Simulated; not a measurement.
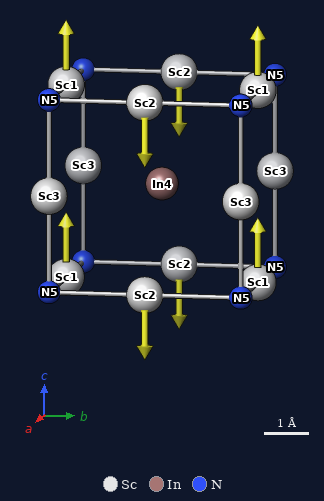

One vibrational mode of a crystal of Sc3InN (a generated structure) at the zone centre. Displacements are drawn as yellow arrows; their common scale and sign are arbitrary. Style: ball-and-stick. Shown: the cell of the calculation, slightly off an axis.

Computed with DFT PBE, scalar-relativistic, plane waves, PAW.

Input
```yaml
crystal:
  lattice:
    - [4.472400597, 0.0, 0.0]
    - [0.0, 4.472400597, 0.0]
    - [0.0, 0.0, 4.472400597]
  atoms:
    - { symbol: Sc, position: [0.5, 0.0, 0.0] }
    - { symbol: Sc, position: [0.0, 0.5, 0.0] }
    - { symbol: Sc, position: [0.0, 0.0, 0.5] }
    - { symbol: In, position: [0.5, 0.5, 0.5] }
    - { symbol: "N", position: [0.0, 0.0, 0.0] }
basis:
  ecutwfc: 420
kpoints:
  mp_grid: { grid: [8, 8, 8] }
hamiltonian:
  xc: pbe
scf:
  occupations: { method: fermi_dirac, width: 0.15 }
output:
  eigenvalues: true
phonons:
  method: dfpt
  eigenvectors: true
  qmesh: [2, 2, 2]
  temperatures: { t_max: 1000, t_step: 100 }
  qpath:
    path:
      - [[0.0, 0.0, 0.0], [0.0, 0.5, 0.0], [0.5, 0.5, 0.0], [0.0, 0.0, 0.0], [0.5, 0.5, 0.5], [0.0, 0.5, 0.0]]
      - [[0.5, 0.5, 0.5], [0.5, 0.5, 0.0]]
    npoints: 8
```

Command:
```bash
dft run input.yaml --threads 1 --pin off --max-ram 2560MiB --backend cpu --events-out ev --progress --plain --runs-dir out
```

The frequencies depend somewhat on the k-mesh and the smearing.

### Describe the mode and give its frequency.

This is the T₂u mode (triply degenerate; one member of the set is drawn) at 219 cm⁻¹, optical level 2 of 4, counted from below, silent by symmetry (neither infrared- nor Raman-active). The In and N atoms stay at rest; all motion is along c; atoms of one kind move against one another, with no net shift of their sublattice; the N–Sc bond lengths don't change to first order, so for these it is a bending, tilting or sliding motion.

Cost: the PBE phonon run behind this took 4.4 min of wall time on one thread of AMD EPYC 9R45 (Zen 5), with a peak memory of 1.3 GiB. The host was shared, and the program was a development build.
